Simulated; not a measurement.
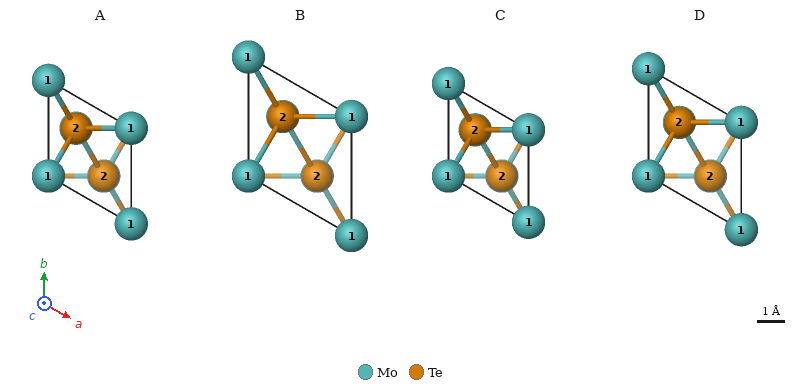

4 geometries from one relaxation of a crystal of Te2Mo (built on the CdCl2 (3R octahedral) bulk type), in shuffled order. The picture is a ball-and-stick view of the conventional cell (3 times the calculation's cell), seen along the c axis. Lengths and directions refer to the drawn axes.

Method: DFT, PBEsol, plane waves, PAW. Set-up: plane-wave cutoff 420 eV; k-point mesh 6 × 6 × 6; occupations fermi dirac; smearing width 0.03 eV; no spin polarisation; cell and atoms relaxed; force threshold 0.01 eV/Å; at most 120 steps.

Question: Put them in the order of the run, from the start to the converged end.

Answer: B, D, A, C. They are steps 0, 2, 4, 9, at +1185 meV per atom, +343 meV per atom, +27.5 meV per atom relative to the last. The largest moves relative to the cell, 0.032 Å, are those of Te atoms. Mo stays in place. Cell: a = b 4.428 → 3.440 Å (−22.3 %), c 19.896 → 20.932 Å (+5.2 %). Volume −36.5 %. Near-neighbour distances that change, for instance: Te–Te 4.428 → 3.440 Å, Mo–Te 3.127 → 2.722 Å. Bond angles that change, for instance: Te–Mo–Te 90.2° → 78.4°, Mo–Te–Mo 90.2° → 78.4°, Te–Mo–Te 89.8° → 101.6°. The space group stays R-3m (No. 166). Over 8 accepted moves (9 points after the start) the energy falls by 1185 meV per atom. The largest force component goes from 2.1 to 0.0016 eV/Å. The pressure goes from −15.09 to −0.01 GPa. The SCF was repeated once at an unchanged geometry on a basis and grid sized afresh for the cell, which shifted the energy by 0.8 meV per atom at most.

The PBEsol relaxation behind this (3 atoms in its input) took 17 s (wall time) on 2 threads of AMD EPYC 7R13 (Zen 3), with a peak memory of 0.58 GiB. Launch command: `dft run input.yaml --threads 2 --pin off --max-ram 29491MiB --backend cpu --events-out ev --progress --plain --runs-dir out`. The host was shared, so the time is rough. The program was a development build.
